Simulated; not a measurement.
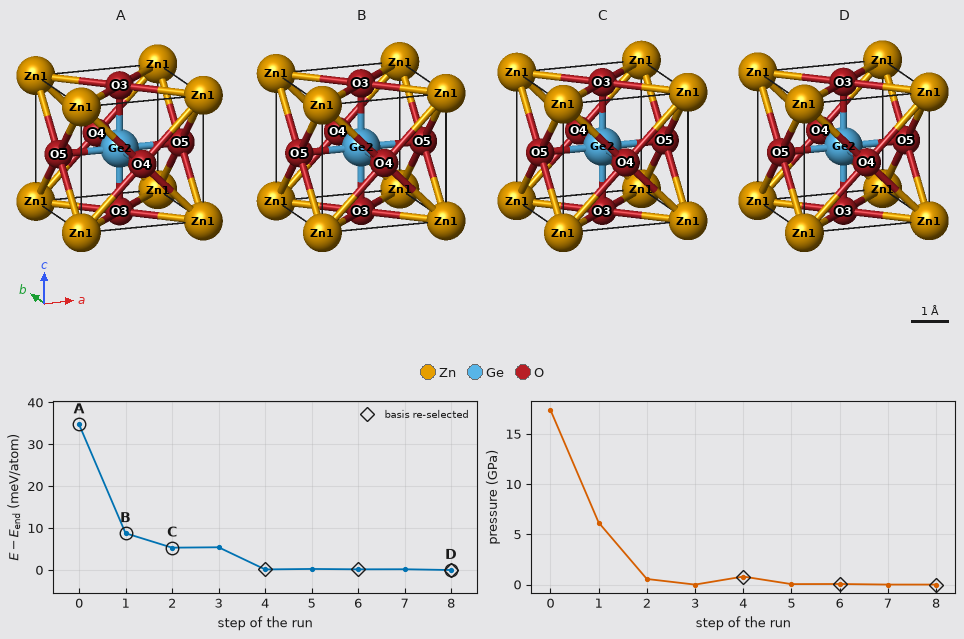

Frames of a relaxation of crystalline ZnGeO3 (built on the cubic perovskite type), marked on the history of the run. The picture is a ball-and-stick view of the cell of the calculation, seen slightly off an axis.

Computed with an electronic-structure code, DFT, PBEsol, plane waves, PAW.

Input
```yaml
crystal:
  lattice:
    - [3.59383254, 0.0, 0.0]
    - [0.0, 3.59383254, 0.0]
    - [0.0, 0.0, 3.59383254]
  atoms:
    - { symbol: Zn, position: [0.0, 0.0, 0.0] }
    - { symbol: Ge, position: [0.5, 0.5, 0.5] }
    - { symbol: O, position: [0.5, 0.5, 0.0] }
    - { symbol: O, position: [0.5, 0.0, 0.5] }
    - { symbol: O, position: [0.0, 0.5, 0.5] }
kpoints:
  mp_grid: { grid: [6, 6, 6] }
hamiltonian:
  xc: pbesol
scf:
  occupations: { method: fermi_dirac, width: 0.03 }
relax:
  f_tol: 0.01
  cell: {}
  max_steps: 120
```

Launched with:
```bash
dft run input.yaml --threads 2 --pin off --max-ram 29491MiB --backend cpu --events-out ev --progress --plain --runs-dir out
```

What happens along the run?

Answer. The atoms keep their places relative to the cell (all moves are under 0.005 Å). Cell: a = b = c 3.594 → 3.680 Å (+2.4 %). Volume +7.3 %. Near-neighbour distances that change, for instance: Zn1–O3 2.541 → 2.602 Å, Ge2–O3 1.797 → 1.840 Å. The space group stays Pm-3m (No. 221). After 5 accepted moves (8 points after the start) the energy has fallen by 34.8 meV per atom. All forces vanish by symmetry, so only the cell relaxes. The pressure goes from 17.40 to 0.00 GPa. At 3 points the geometry stayed and the basis and grid were re-selected for the new cell (energy shift of 5.3 meV per atom at most each time). The run took 6.2 s on 2 threads of AMD EPYC 7R13 Processor (Zen 3) (shared host), peak memory 0.47 GiB. Energy changes below include the shifts from bases selected anew. From step 0 to 1: volume +4.2 %, energy −26.0 meV per atom. From step 1 to 2: volume +2.4 %, energy −3.4 meV per atom. From step 2 to 8: volume +0.6 %, energy −5.3 meV per atom.

```tsv
step	E − E(0), meV/atom	pressure, GPa	volume, Å³/atom	note
0	0.00	17.40	9.283	
1	-25.97	6.18	9.674	
2	-29.42	0.56	9.903	
3	-29.32	0.00	9.927	
4	-34.61	0.80	9.927	same geometry, new basis
5	-34.50	0.05	9.962	
6	-34.59	0.06	9.962	same geometry, new basis
7	-34.57	0.00	9.965	
8	-34.76	0.00	9.965	same geometry, new basis
```
